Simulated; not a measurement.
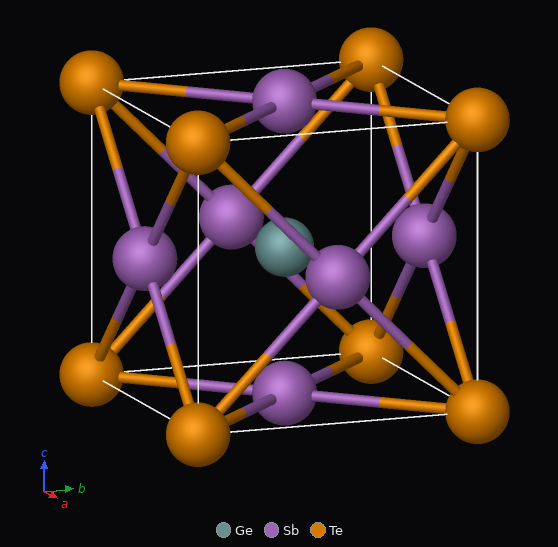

Shown here is a ball-and-stick view of the crystal, taken slightly off an axis. The simulation cell is outlined; an atom on or near a face, edge or corner is repeated at each equivalent position.

```
CELL_PARAMETERS angstrom
5.36209 0.00000 0.00000
0.00000 5.36209 0.00000
0.00000 0.00000 5.36209
ATOMIC_POSITIONS crystal
Ge 0.50000 0.50000 0.50000
Sb 0.50000 0.50000 0.00000
Sb 0.50000 0.00000 0.50000
Sb 0.00000 0.50000 0.50000
Te 0.00000 0.00000 0.00000
```

Calculation details: unnamed code, DFT PBE, scalar-relativistic, plane waves, PAW; plane waves up to 420 eV, k-points on an 8×8×8 grid, Gaussian smearing of 0.1 eV, no spin polarisation.

> How much charge moves between the elements (Bader analysis)?

Ge -0.12 e; Sb +0.14 e; Te -0.31 e.

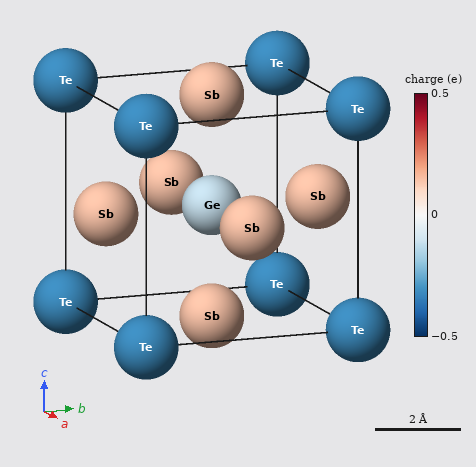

The atoms coloured by those charges.

The structure was taken from a structure type filled with these elements by a generator (whether the compound takes this form wasn't checked). Earlier steps of the study may have refined or changed the cell and positions. The program was used for an electronic-structure calculation on it.

The PBE single point behind this (5 atoms in its input) took 85 s of wall time on one thread of Intel Xeon at 2.7 GHz, with a peak memory of 0.68 GiB. The command was `dft run input.yaml --threads 1 --pin off --max-ram 2560MiB --backend cpu --events-out ev --progress --plain --runs-dir out`. The host was shared, and the program was a development build.
